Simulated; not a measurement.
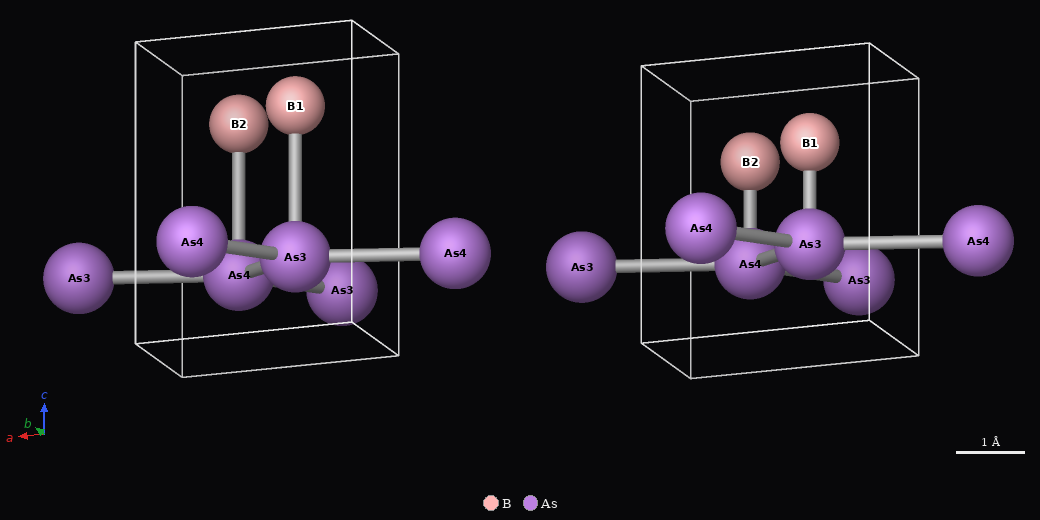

Two geometries of crystalline BAs (a generated structure, set up in P6mm) (coarse preliminary run), drawn at one scale. One is the start of a relaxation, the other its converged end. A ball-and-stick model of the cell of the calculation, seen from a free direction.

The calculation used DFT PBE, scalar-relativistic, plane waves, PAW. Settings: plane-wave cutoff 420 eV; k-point mesh 6 × 6 × 4; occupations gaussian; smearing width 0.1 eV; no spin polarisation; cell and atoms relaxed; force threshold 0.04 eV/Å; at most 70 steps.

Question: Which one is relaxed?

Answer: The left one is the relaxed one. The largest moves relative to the cell, 0.30 Å, are those of B1, B2, As3 and As4. B1 goes along +c. Largest moves by element: B 0.30 Å, As 0.30 Å. Cell: a = b 4.376 → 4.153 Å (−5.1 %), c 4.133 → 4.499 Å (+8.8 %). Volume −2.0 %. Among the contacts that change: B1–As3 1.515 → 2.249 Å, B1–As3 (another image) 2.618 → 2.249 Å, As3–As4 2.527 → 2.398 Å. The space group (tolerance 0.01 Å) goes from P6mm (No. 183) to P6/mmm (No. 191). Over 7 accepted moves (8 points after the start) the energy falls by 2074 meV per atom. The largest force component goes from 20 to 0.0002 eV/Å. The pressure goes from 48.43 to −0.06 GPa. The SCF was repeated once at an unchanged geometry on a basis and grid sized afresh for the cell, which shifted the energy by 0.4 meV per atom at most.

Limits of the set-up: the k-point mesh may be coarse for a cell with partly filled bands.

Timing: the PBE cell relaxation behind this (4 atoms in its input) took 1.9 min on one thread of Intel Xeon at 2.5 GHz (Skylake/Cascade Lake), with a peak memory of 0.38 GiB. The command was `dft run input.yaml --threads 1 --pin off --max-ram 2560MiB --backend cpu --events-out ev --progress --plain --runs-dir out`. The host was shared, so the time is rough. The program was a development build.
